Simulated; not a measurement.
**Two runs on GaAs**

System: GaAs (Fm-3m, 2 atoms in the cell).
Method of run A: Kohn-Sham DFT of a periodic cell, PBEsol0, built-in PAW, no spin polarisation.

The structure was built on a prototype by a generator; it need not be a known phase. Text and figures count atoms from 1; the logs count them from 0 in places.

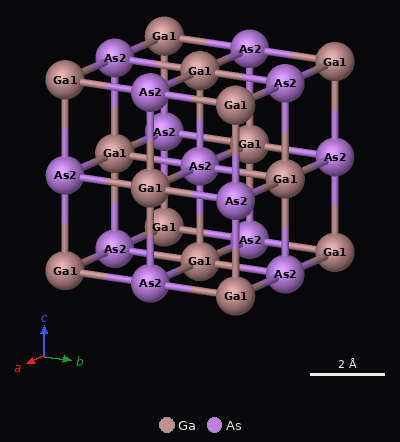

Figure 1. The structure as given in the input (ball-and-stick view of the cell 4 times as large as that of the calculation, set on its symmetry axes, seen at an oblique angle; atoms are numbered from 1 in the order of the input). An atom can appear more than once, as a periodic image.

**Input file, run A**
```yaml
crystal:
  lattice:
    - [0.0, 2.69589, 2.69589]
    - [2.69589, 0.0, 2.69589]
    - [2.69589, 2.69589, 0.0]
  atoms:
    - { symbol: Ga, position: [0.0, 0.0, 0.0] }
    - { symbol: As, position: [0.5, 0.5, 0.5] }
hamiltonian:
  xc: { exchange: pbesol, correlation: pbesol, exx: { coeff: 0.25 } }
  pseudopotentials: { kind: paw }
kpoints:
  mp_grid: { grid: [5, 5, 5] }
scf:
  occupations: { method: fermi_dirac, width: 0.05 }
output:
  forces: true
  stress: true
  eigenvalues: true
relax:
  f_tol: 0.01
  max_steps: 40
  cell: { stress_tol: 0.05 }
```

Hardware: 1 × NVIDIA H100 80GB HBM3, 2 threads of AMD EPYC (Zen 3), 1656 GiB of memory available, shared host.

**Output, shortened to warnings, some set-up lines, iterations and results (run A)**
```
Basis set: ecut = 420 eV, 749 PW (Γ), exchange–correlation on 54×54×54 points (8 copies of the dense FFT grid, shifted against one another)
Symmetry: 48 space group operations
k-points: 10 of 125
Initial density: superposition of atomic densities (neutral atoms: chi_scale 0, normalization atom), corrected by the library's trained network
[...]
SCF iter   1: F=—  HF=-8556.219481 eV  |F-HF|=—  |Δ(HF+E_count)|=         —  Δρ=3.90e-3  dr2=5.32e-3  ethr=1.77e-3  ⟨swp⟩=5.7  Hψ=695  notcnv=0
SCF iter   2: F=—  HF=-8556.217660 eV  |F-HF|=—  |Δ(HF+E_count)|=   1.82e-3  Δρ=1.28e-3  dr2=9.41e-4  ethr=1.90e-5  ⟨swp⟩=3.6  Hψ=498  notcnv=0
SCF iter   3: F=—  HF=-8556.217504 eV  |F-HF|=—  |Δ(HF+E_count)|=   1.56e-4  Δρ=7.60e-4  dr2=1.55e-4  ethr=3.36e-6  ⟨swp⟩=3.0  Hψ=380  notcnv=0
SCF iter   4: F=—  HF=-8556.217488 eV  |F-HF|=—  |Δ(HF+E_count)|=   1.58e-5  Δρ=1.21e-4  dr2=5.14e-6  ethr=1.92e-8  ⟨swp⟩=3.4  Hψ=750  notcnv=0
SCF iter   5: F=—  HF=-8556.217488 eV  |F-HF|=—  |Δ(HF+E_count)|=   2.31e-7  Δρ=3.38e-5  dr2=1.47e-7  ethr=1.83e-8  ⟨swp⟩=3.3  Hψ=417  notcnv=0
[... 130 lines ...]
SCF iter   3: F=—  HF=-8581.413570 eV  |F-HF|=—  |Δ(HF+E_count)|=    0.00e0  Δρ=1.13e-7  dr2=2.14e-10  ethr=1.00e-12  ⟨swp⟩=2.2  Hψ=323  notcnv=0
SCF iter   4: F=—  HF=-8581.413570 eV  |F-HF|=—  |Δ(HF+E_count)|=   2.06e-9  Δρ=6.51e-7  dr2=8.58e-11  ethr=1.00e-12  ⟨swp⟩=4.1  Hψ=514  notcnv=0
SCF iter   5: F=-8581.413570 eV  HF=-8581.413570 eV  |F-HF|=0.00e0  |Δ(HF+E_count)|=  6.37e-11  Δρ=4.17e-8  dr2=6.70e-12  ethr=1.00e-12  ⟨swp⟩=3.0  Hψ=373  notcnv=0
SCF 19 converged in 5 iterations: F = -8581.413570 eV  dr2 = 6.70e-12
relax step   5: F+E_penalty+E_count = -8581.41356969 eV  Δ(F+E_penalty+E_count) = +1.282e-3 eV  max|allowed force component| = 4.308e-25 eV/Å  Δτ_max = 0.0000 Å  P = -0.000 …
basis re-selected at this cell: Δ(F+E_penalty+E_count) = +1.282e-3 eV, ΔP = +0.006 GPa vs the last step (what re-selecting the basis moved, of the pressure what is left beyond the Pulay correction that the steps carried, after the strain that the cell walked since its last selection, with what the …
hybrid SCF converged: 2 outer / 12 inner (+0 warm-up), last move |dexx| = 2.79e-9 eV, tail = 1.37e-10 eV
Stability not checked: this state was not tested for a lower state beside it, because the functional holds exact exchange (a hybrid, or Hartree-Fock), whose exchange loop this test does not read (fock_operator; see scf.lower_state_search)
Free energy (F): -8581.413570 eV
Frozen-core exchange: fock
Harris-Foulkes:  -8581.413570 eV  (|F-HF|=0.00e0)
Internal energy: -8581.405065 eV  (E = F + TS)
E sigma→0 (E₀):  -8581.409317 eV
Entropy (-TS):   -0.008504 eV (-4.252 meV/atom)
Fermi energy:    10.989292 eV
--- Per-component energies (eV) ---
  E_band       = -321.994796
  E_kinetic    = 218.249871
  E_local      = -3303.742579  (includes V_loc(G=0)·N_el)
  E_nonlocal   = -240.368892
  E_hartree    = 1708.006492
  E_xc         = -113.871882
  E_vxc        = -106.410938  (∫ρ·V_xc dr)
  E_exx        = -120.588711  (= α·E_x^exact, valence–valence)
  E_paw        = -3681.405775  (= ΣΔE_a)
  E_vpaw       = -64.557681  (= ΣTr[D̂ρ^β])
  E_aug_tail   = -0.000111  (compensation charges beyond the density's cutoff)
  E_ewald      = -3048.339626
  E_core_change = 0.656149  (= ΣΔE_core)
  E_smearing   = -0.008504  (= −TS)
  E_closure    = -0.000000  (closes the sum)
  Σ components = -8581.413570   (vs F -8581.413570, Δ=0.00e0)
--- Forces (eV/Å), atoms counted from 1 ---
  atom   1  Ga    -0.00000000    -0.00000000     0.00000000
  atom   2  As     0.00000000    -0.00000000     0.00000000
  max |Σ_I F_I| component: 2.41e-25 eV/Å
--- Stress (GPa, compression-positive) ---
       -0.000222       0.000000       0.000000
        0.000000      -0.000222      -0.000000
        0.000000      -0.000000      -0.000222
  P = ⅓ Tr σ = -0.0002 GPa (-0.002 kbar)
[...]
```

Run B used a changed input.

**The two runs side by side**

| quantity | run A | run B |
| --- | --- | --- |
| outcome | converged | converged |
| free energy per atom (eV) | −4290.7068 | −4280.2751 |
| energy per atom, smearing taken to zero (eV) | −4290.7047 | −4280.2730 |
| gap on the mesh (eV) | 0.00 | 0.00 |
| pressure (GPa) | 0.00 | −0.03 |
| volume per atom (Å³) | 18.30 | 20.00 |
| largest force (eV/Å) | 0.000 | 0.000 |
| irreducible k-points | 10 | 10 |
| wall time (shared host) | 48 s | 48 s |

What was changed in the input?

The change (lines with − go, lines with + come):
```diff
-  xc: { exchange: pbesol, correlation: pbesol, exx: { coeff: 0.25 } }
+  xc: hf
```

The total energies belong to different methods, so their difference says nothing on which is more stable or more accurate. The volume per atom goes from 18.30 to 20.00 Å³.

**Output, shortened to warnings, some set-up lines, iterations and results (run B)**
```
Basis set: ecut = 420 eV, 749 PW (Γ)
Symmetry: 48 space group operations
k-points: 10 of 125
Initial density: superposition of atomic densities (neutral atoms: chi_scale 0, normalization atom), corrected by the library's trained network
[...]
SCF iter   1: F=—  HF=-8553.914434 eV  |F-HF|=—  |Δ(HF+E_count)|=         —  Δρ=8.79e-3  dr2=1.59e-2  ethr=1.77e-3  ⟨swp⟩=6.6  Hψ=773  notcnv=0
SCF iter   2: F=—  HF=-8553.903256 eV  |F-HF|=—  |Δ(HF+E_count)|=   1.12e-2  Δρ=2.66e-3  dr2=3.41e-3  ethr=5.66e-5  ⟨swp⟩=4.2  Hψ=544  notcnv=0
SCF iter   3: F=—  HF=-8553.902531 eV  |F-HF|=—  |Δ(HF+E_count)|=   7.25e-4  Δρ=1.70e-3  dr2=9.28e-4  ethr=1.22e-5  ⟨swp⟩=3.2  Hψ=382  notcnv=0
SCF iter   4: F=—  HF=-8553.902456 eV  |F-HF|=—  |Δ(HF+E_count)|=   7.44e-5  Δρ=2.57e-4  dr2=1.66e-5  ethr=5.55e-8  ⟨swp⟩=3.9  Hψ=817  notcnv=0
SCF iter   5: F=—  HF=-8553.902449 eV  |F-HF|=—  |Δ(HF+E_count)|=   7.48e-6  Δρ=9.87e-5  dr2=2.06e-6  ethr=5.55e-8  ⟨swp⟩=4.0  Hψ=518  notcnv=0
[... 179 lines ...]
SCF 22 converged in 9 iterations: F = -8560.550205 eV  dr2 = 1.35e-12
SCF iter   1: F=—  HF=-8560.550205 eV  |F-HF|=—  |Δ(HF+E_count)|=         —  Δρ=1.81e-7  dr2=3.09e-11  ethr=3.19e-12  ⟨swp⟩=8.0  Hψ=537  notcnv=0
SCF iter   2: F=-8560.550205 eV  HF=-8560.550205 eV  |F-HF|=1.82e-12  |Δ(HF+E_count)|=  7.28e-12  Δρ=6.34e-8  dr2=1.62e-11  ethr=1.00e-12  ⟨swp⟩=2.0  Hψ=321  notcnv=0
SCF 23 converged in 2 iterations: F = -8560.550205 eV  dr2 = 1.62e-11
relax step   4: F+E_penalty+E_count = -8560.55020451 eV  Δ(F+E_penalty+E_count) = -1.362e-3 eV  max|allowed force component| = 5.601e-26 eV/Å  Δτ_max = 0.0000 Å  P = -0.033 …
basis re-selected at this cell: Δ(F+E_penalty+E_count) = -1.362e-3 eV, ΔP = -0.005 GPa vs the last step (what re-selecting the basis moved, of the pressure what is left beyond the Pulay correction that the steps carried, after the strain that the cell walked since its last selection, with what the …
hybrid SCF converged: 4 outer / 28 inner (+0 warm-up), last move |dexx| = 2.00e-11 eV, tail = 3.31e-11 eV
Stability not checked: this state was not tested for a lower state beside it, because the functional holds exact exchange (a hybrid, or Hartree-Fock), whose exchange loop this test does not read (fock_operator; see scf.lower_state_search)
Free energy (F): -8560.550205 eV
Frozen-core exchange: fock
Harris-Foulkes:  -8560.550205 eV  (|F-HF|=1.82e-12)
Internal energy: -8560.541735 eV  (E = F + TS)
E sigma→0 (E₀):  -8560.545970 eV
Entropy (-TS):   -0.008470 eV (-4.235 meV/atom)
Fermi energy:    9.926568 eV
--- Per-component energies (eV) ---
  E_band       = -573.983676
  E_kinetic    = 211.655797
  E_local      = -3434.855145  (includes V_loc(G=0)·N_el)
  E_nonlocal   = -254.197917
  E_hartree    = 1774.968457
  E_xc         = 0.000000
  E_vxc        = 0.000000  (∫ρ·V_xc dr)
  E_exx        = -484.638146  (= α·E_x^exact, valence–valence)
  E_paw        = -3411.637256  (= ΣΔE_a)
  E_vpaw       = 322.753122  (= ΣTr[D̂ρ^β])
  E_aug_tail   = -0.000124  (compensation charges beyond the density's cutoff)
  E_ewald      = -2959.230917
  E_core_change = -2.606483  (= ΣΔE_core)
  E_smearing   = -0.008470  (= −TS)
  E_closure    = -0.000002  (closes the sum)
  Σ components = -8560.550205   (vs F -8560.550205, Δ=1.82e-12)
--- Forces (eV/Å), atoms counted from 1 ---
  atom   1  Ga     0.00000000     0.00000000    -0.00000000
  atom   2  As    -0.00000000    -0.00000000    -0.00000000
  max |Σ_I F_I| component: 1.29e-25 eV/Å
--- Stress (GPa, compression-positive) ---
       -0.033210      -0.000000      -0.000000
       -0.000000      -0.033210      -0.000000
        0.000000      -0.000000      -0.033210
  P = ⅓ Tr σ = -0.0332 GPa (-0.332 kbar)
--- Relaxed structure (3 steps of the walk, 3 accepted, 1 SCFs on fresh bases) ---
  F+E_penalty+E_count = -8560.55020451 eV   max|allowed force component| = 5.601e-26 eV/Å   (the final SCF, on the basis selected at the relaxed cell)
  cell:  # Å, volume = 40.0055 Å³
[...]
```

For run B: Points of doubt noted for this run: forces on files of another functional.
